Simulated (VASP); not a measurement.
# GaP: what the fields show

Input

```
PREC = Accurate ; ENCUT = 520
EDIFF = 1E-7 ; ISMEAR = 0
SIGMA = 0.03 ; LREAL = Auto
LASPH = True ; NELM = 100
ALGO = Fast ; ISIF = 2
LWAVE = False ; LCHARG = True
GGA = PE ; LELF = True
LVHAR = True ; NBANDS = 86
```

Run with:

```sh
cat potpaw_PBE.64/Ga_d/POTCAR potpaw_PBE.64/P/POTCAR > POTCAR
mpirun -np 1 vasp_std > vasp.out
```

Below, planes, directions and counts refer to the conventional cell (a = 6.32 Å, b = 6.32 Å, c = 6.32 Å, α = 90.00°, β = 90.00°, γ = 90.00°).

Space group Pa-3; a generated structure, not necessarily the stable one; computed pressure about 22 GPa in this cell.

Method: Kohn-Sham DFT of a periodic cell, PBE, VASP PAW PBE potentials, recommended (VASP 6.6.1).

The density is the valence pseudo-density of a PAW calculation; it isn't the true density close to the nuclei.

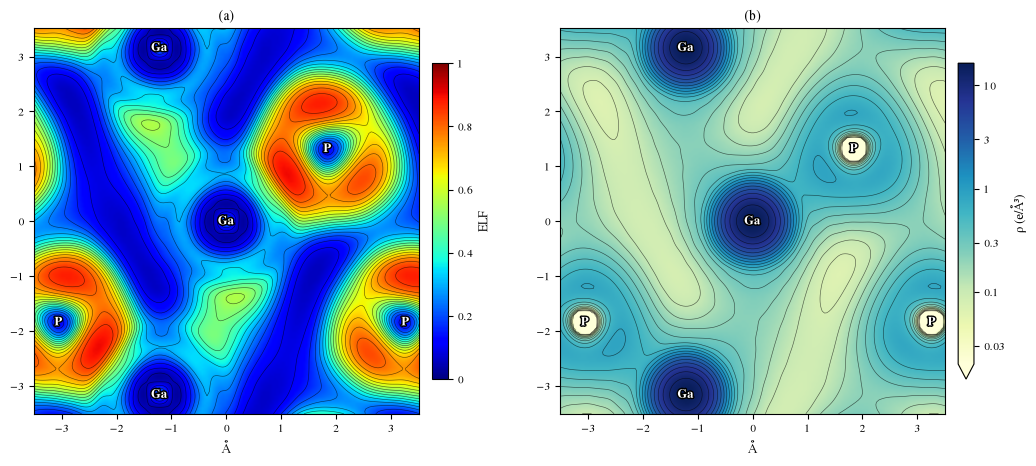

Figure 1. (a) electron localisation function; (b) valence charge density (pseudo) on the (100) plane of the conventional cell.

What do the fields say about this system?

Answer. The section cuts through Ga and P sites. Ga–P (2.27 Å): ρ is about 0.62 e/Å³ halfway; the ELF peaks at about 0.90 in the valence shell of P, 0.9 Å from its nucleus, and is about 0.75 at the midpoint. Between the atoms the lowest density in this plane is 0.06 e/Å³.

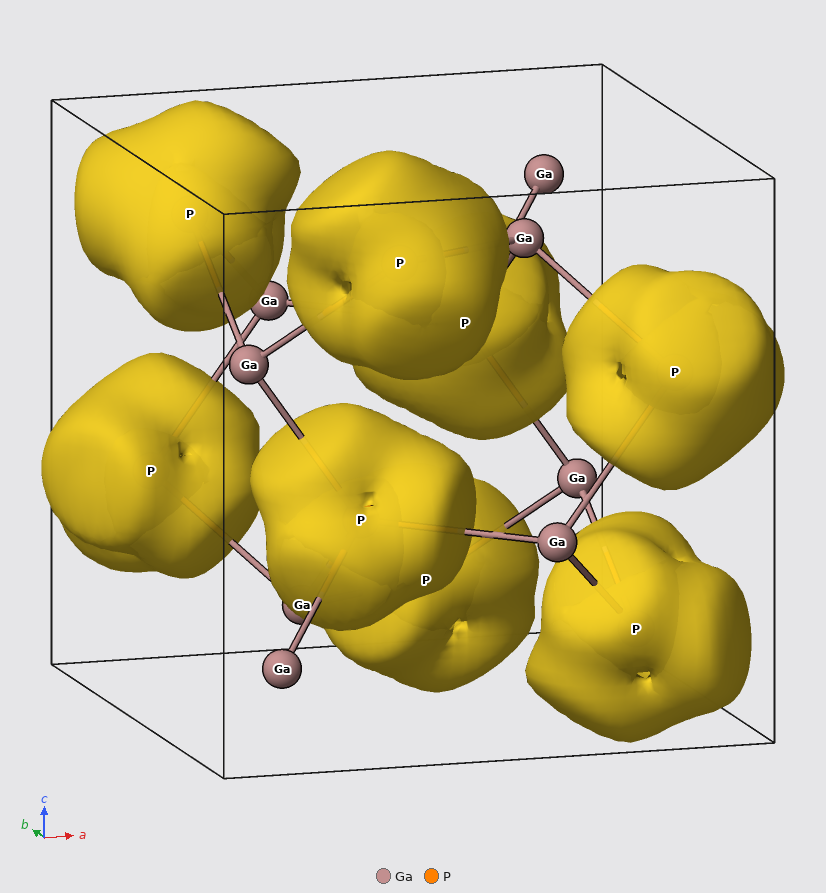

Figure 2. Isosurface of the ELF at 0.65 (yellow), seen slightly off an axis. Only the valence region is drawn (cores and ρ < 0.01 e/Å³ removed). Sticks mark near contacts.

Describe the localisation domains.

Answer. The ELF exceeds this value in eight regions on P in which the atom's valence shell and bonds are merged, counted in one cell of 16 atoms. Any copies at cell faces, edges or corners count once.

Metal or insulator at this level of theory?

Answer. It is gapped, with a Kohn–Sham gap of 0.29 eV on the k-point mesh, an upper bound to the gap of this method.

Run time: the PBE single point behind this (16 atoms in its input) took 9.8 min of wall time on one MPI rank of Intel Xeon Platinum 8375C (Ice Lake). The host was shared, so the time is rough.
